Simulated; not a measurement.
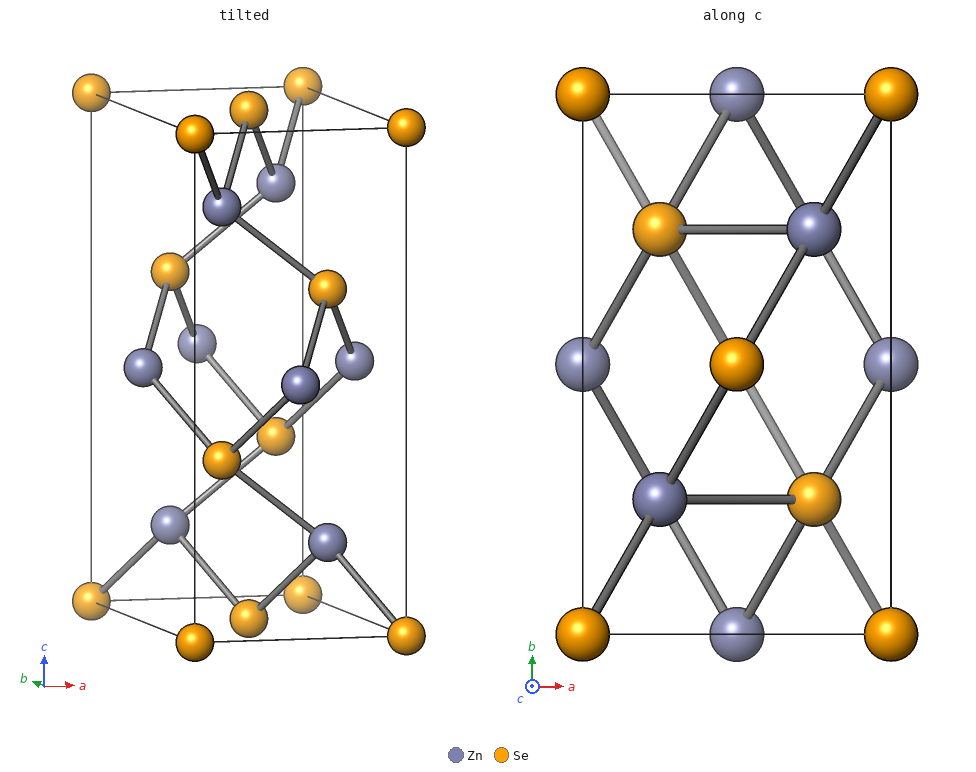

The crystal in a ball-and-stick representation, seen slightly off an axis and along the c axis. The frame is the conventional unit cell; atoms at its boundary are shown with their periodic copies. Cell: a = 3.97 Å, b = 6.96 Å, c = 9.26 Å, α = 90.00°, β = 90.00°, γ = 90.00°.

Its origin is a structure type filled with these elements by a generator (whether the compound takes this form wasn't checked). Earlier steps of the study may have refined or changed the cell and positions. It was the input of a calculation with the program.

What is this?

The compound is ZnSe. The lattice is base-centred orthorhombic and the space group C222 (No. 21). The cell has 12 atoms, namely 6 Zn, 6 Se. The neighbours of Zn are four Se at about 2.5 Å. The coordination shell of Se holds four Zn at about 2.5 Å. The bonds build a three-dimensional framework.

Run with an electronic-structure code, DFT PBE, scalar-relativistic, plane waves, PAW and these settings: an energy cutoff of 420 eV, k-points about 0.18 Å⁻¹ apart, Gaussian smearing of 0.02 eV, no spin polarisation.

What is the electronic character?

A semiconductor at this level, with a gap of 0.36 eV, indirect.

What charge does Bader's analysis assign to each element?

Zn +0.75 e; Se -0.75 e.

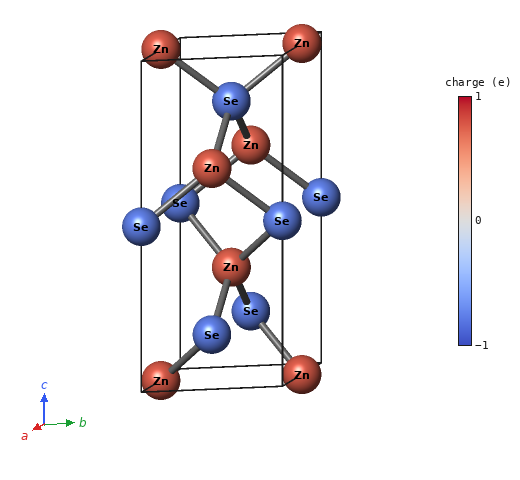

The atoms coloured by those charges. The run's cell of 6 atoms is drawn in a reduced setting, so axes and origin can differ from the first picture.

Are forces and stress small enough to call this relaxed?

Yes. All forces vanish to within 0.01 eV/Å. The pressure is 0.0 GPa, close to zero.

The PBE single point behind this (6 atoms in its input) took 9.2 min on one thread of Intel Xeon at 2.5 GHz (Skylake/Cascade Lake), with a peak memory of 1.2 GiB. Launch command: `dft run input.yaml --threads 1 --pin off --max-ram 2560MiB --backend cpu --events-out ev --progress --plain --runs-dir out`. The host was shared with other jobs. The program was a development build.
